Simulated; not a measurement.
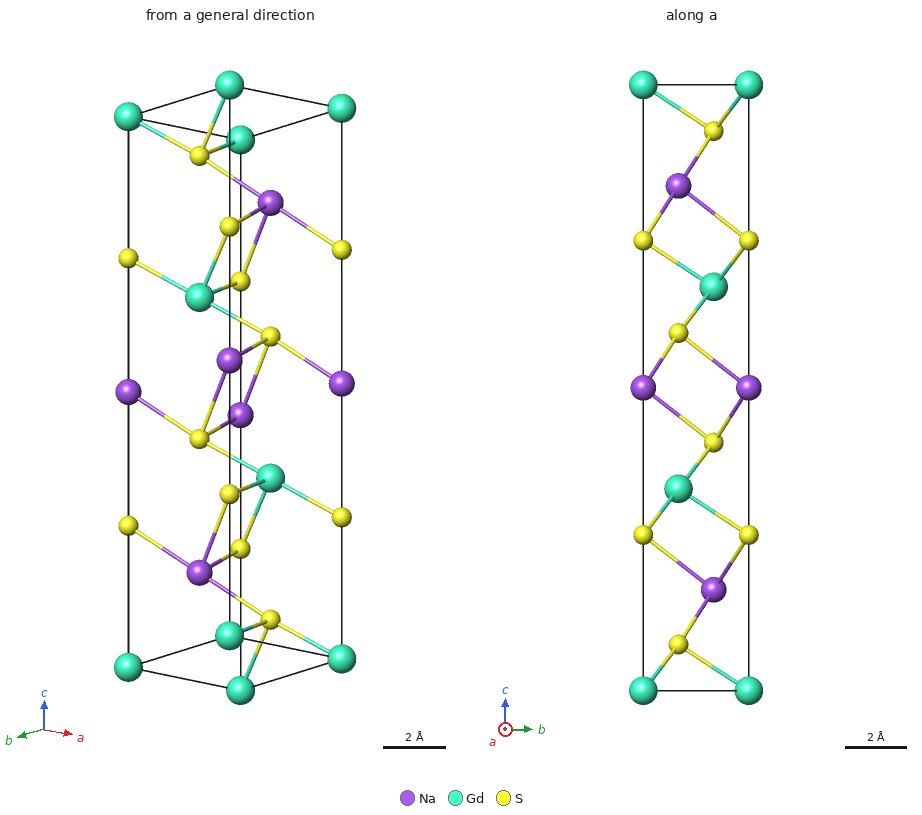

This ball-and-stick model is shown from a general direction and along the a axis. The frame is the conventional unit cell; atoms at its boundary are shown with their periodic copies.

The cell measures a = 4.04 Å, b = 4.04 Å, c = 20.07 Å, α = 90.00°, β = 90.00°, γ = 120.00°.

What composition does the cell have?

Answer. NaGdS₂. The cell holds 3 Na, 3 Gd, 6 S, counting shared atoms by their share.

What lattice type does the structure have?

Answer. Rhombohedral (trigonal R) lattice; the crystal system is trigonal.

What structure family is shown?

Answer. Α-NaFeO₂ type.

Provenance: a structure type known for this compound. Earlier steps of the study may have refined or changed the cell and positions. An electronic-structure calculation with the program was run on it.

The PBE+U single point behind this (4 atoms in its input) took 21 s on 2 threads (processor not recorded). The program was a development build.
